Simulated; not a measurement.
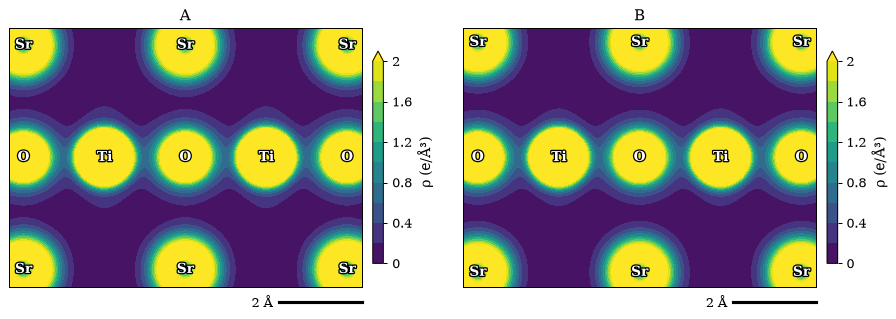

SrTiO₃. The valence pseudo-density of two cells that differ in size and shape, on the (011) plane of each (indices in the axes of the calculation cell), at one length scale and on one colour scale; one has 11.4 and the other 12.0 Å³ an atom.

Theory: DFT, r2SCAN, plane waves, PAW.

In a PAW calculation such maps are meaningful between the atoms, not at the nuclei.

The larger cell:

```cif
data_structure
_symmetry_space_group_name_H-M 'P 1'
_symmetry_Int_Tables_number 1
_cell_length_a 3.9069
_cell_length_b 3.9069
_cell_length_c 3.9459
_cell_angle_alpha 90.000
_cell_angle_beta 90.000
_cell_angle_gamma 90.000
_cell_volume 60.23
loop_
_atom_site_label
_atom_site_type_symbol
_atom_site_fract_x
_atom_site_fract_y
_atom_site_fract_z
_atom_site_occupancy
Sr1 Sr 0.00000 0.00000 0.00000 1
Ti1 Ti 0.50000 0.50000 0.50000 1
O1 O 0.50000 0.50000 0.00000 1
O2 O 0.50000 0.00000 0.50000 1
O3 O 0.00000 0.50000 0.50000 1
```

The smaller cell: a = 3.907 Å, b = 3.907 Å, c = 3.751 Å, α = 90.00°, β = 90.00°, γ = 90.00°.

### Which panel shows the smaller cell, and what does the compression change?

Panel A is the smaller cell, by 5 % in volume. From the larger cell to the smaller, one Ti–O contact goes from 1.95 to 1.95 Å; Sr–O goes from 2.78 to 2.71 Å, and the density at its midpoint from 0.14 to 0.16 e/Å³; the pressure goes from −1.8 to 9 GPa; the Kohn–Sham gap goes from 2.2 eV to 2.3 eV.

Cost: of two timed runs behind this (r2SCAN single point; inputs of 5 atoms), the shorter took 4.2 s of wall time and the longer 4.4 s, on 2 threads of AMD EPYC 7R13 (Zen 3). Launch command: `dft run input.yaml --threads 2 --pin off --max-ram 29491MiB --backend cpu --events-out ev --progress --plain --runs-dir out`. The hosts were shared, so the times are rough. The program was a development build.
